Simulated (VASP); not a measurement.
# SnSe: what the fields show

```cif
data_structure
_symmetry_space_group_name_H-M 'P 1'
_symmetry_Int_Tables_number 1
_cell_length_a 4.7574
_cell_length_b 4.7574
_cell_length_c 6.8423
_cell_angle_alpha 90.000
_cell_angle_beta 90.000
_cell_angle_gamma 90.000
_cell_volume 154.86
loop_
_atom_site_label
_atom_site_type_symbol
_atom_site_fract_x
_atom_site_fract_y
_atom_site_fract_z
_atom_site_occupancy
Sn1 Sn 0.00000 0.00000 0.00000 1
Sn2 Sn 0.50000 0.50000 0.50000 1
Se1 Se 0.50000 0.00000 0.25000 1
Se2 Se 0.00000 0.50000 0.75000 1
```

Space group I-4m2; a generated structure, not necessarily the stable one; changed on purpose from its base cell (uniaxial z strain +1.7%).

Computed with Kohn-Sham DFT of a periodic cell, HSE06, VASP PAW PBE potentials, recommended in VASP.

In a PAW calculation such maps are meaningful between the atoms, not at the nuclei.

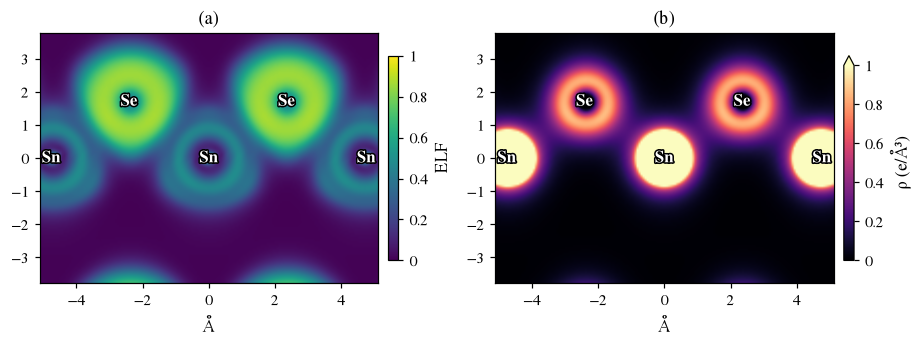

Figure 1. (a) ELF; (b) valence charge density (pseudo) on the (010) plane of the conventional cell.

Question: Read the bonding off the picture.

Answer: The plane passes through Sn and Se nuclei. Sn–Se (2.93 Å): the density is about 0.26 e/Å³ at the midpoint; the ELF is about 0.45 at the midpoint and 0.30 at its lowest between the atoms. Between the atoms the lowest density in this plane is 0.004 e/Å³.

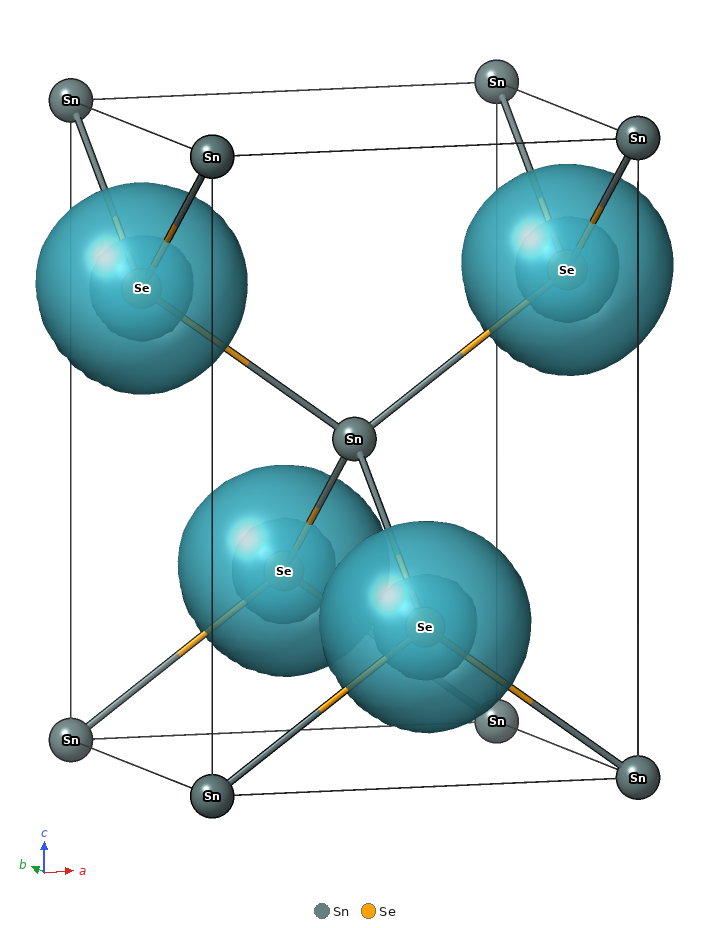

Figure 2. Isosurface of the ELF at 0.8 (cyan), seen slightly off an axis. Core shells and regions of very low density are left out. Sticks mark near contacts.

Question: Where are the electrons localised?

Answer: At this value the surface marks out two regions wrapped around Se (the valence shell of each), counted in one cell of 4 atoms. Any copies at cell faces, edges or corners count once.

Question: Metal or insulator at this level of theory?

Answer: It is gapped, with a Kohn–Sham gap of 0.34 eV at the computed k-points (the band edges may lie off the mesh, which would make the gap smaller).

Run time: the HSE06 single point behind this (2 atoms in its input) took 11 min (wall time) on one MPI rank of Intel Xeon 6975P-C (Granite Rapids). Launch command: `mpirun -np 1 vasp_std > vasp.out`. The host was shared with other jobs.
